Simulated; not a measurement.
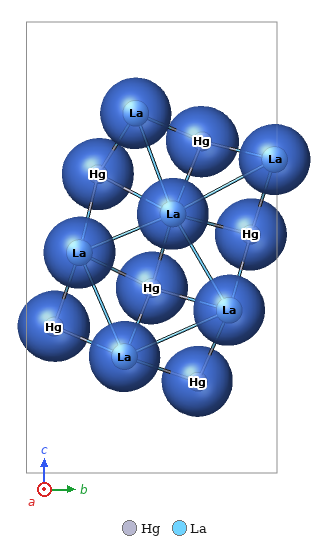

Figure 1: LaHg (slab). Isosurface of the valence pseudo-density at 0.3 e/Å³ (blue), seen along the a axis. Sticks mark near contacts.

Built by placing these elements on a known structure type.

These are results of an electronic-structure code, DFT PBE, scalar-relativistic, plane waves, PAW, not measurements.

Q: What does this surface tell about the bonding?

A: At this value the density breaks into separate islands; it holds about 80 % of the electrons treated as valence (semicore included). It bridges none of the near contacts. It is pinched off along the shortest La–Hg (3.18 Å), La–La (3.54 Å), La–Hg (3.24 Å) and La–Hg (3.32 Å) contacts. On the grid the lowest density along these lines, outside the cores, is 0.19 e/Å³ (La–Hg, 3.18 Å), 0.09 e/Å³ (La–La, 3.54 Å), 0.18 e/Å³ (La–Hg, 3.24 Å) and 0.16 e/Å³ (La–Hg, 3.32 Å).

Q: Does the calculation give a band gap?

A: It has no gap at the Fermi level at this level of theory.

The PBE relaxation behind this (12 atoms in its input) needed 11 min (wall time) on 4 threads of Arm Neoverse V1, with a peak memory of 2.6 GiB. The host was shared with other jobs. The program was a development build.
